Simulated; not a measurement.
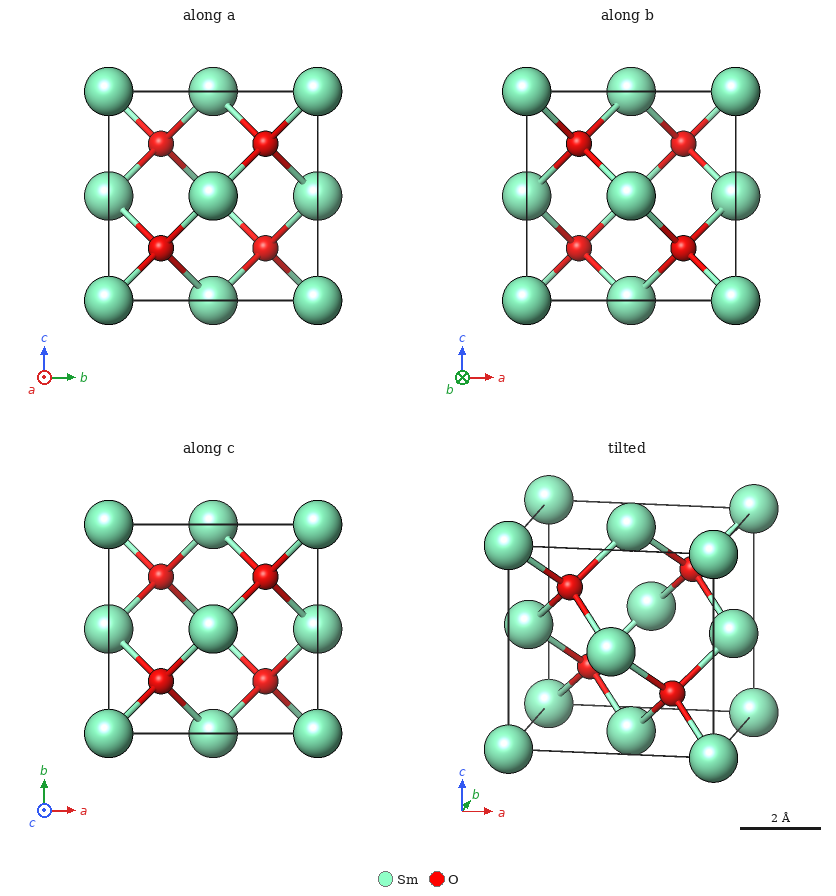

This ball-and-stick model is shown along the a axis, along the b axis, along the c axis and slightly off an axis. The frame is the conventional unit cell; atoms at its boundary are shown with their periodic copies.

Lattice parameters: a = 5.288 Å, b = 5.288 Å, c = 5.288 Å, α = 90.00°, β = 90.00°, γ = 90.00°. Put a along x and b in the xy plane.

**From the views, write a POSCAR file.**

```
Sm O
1.0
     5.288    0.000    0.000
     0.000    5.288    0.000
     0.000    0.000    5.288
Sm O
4 4
Direct
  0.0000 0.0000 0.0000
  0.0000 0.5000 0.5000
  0.5000 0.0000 0.5000
  0.5000 0.5000 0.0000
  0.2500 0.2500 0.7500
  0.2500 0.7500 0.2500
  0.7500 0.2500 0.2500
  0.7500 0.7500 0.7500
```

The starting point was a structure type filled with these elements by a generator (whether the compound takes this form wasn't checked). The cell was then strained or its atoms displaced on purpose. The program was used for an electronic-structure calculation on it.

Timing: the PBEsol single point behind this (2 atoms in its input) took 8.2 s (wall time) on 4 threads (processor not recorded). Command: `dft run input.yaml --threads 4 --pin off --max-ram 4096MiB --backend cpu --events-out ev --progress --plain --runs-dir out`. The program was a development build.
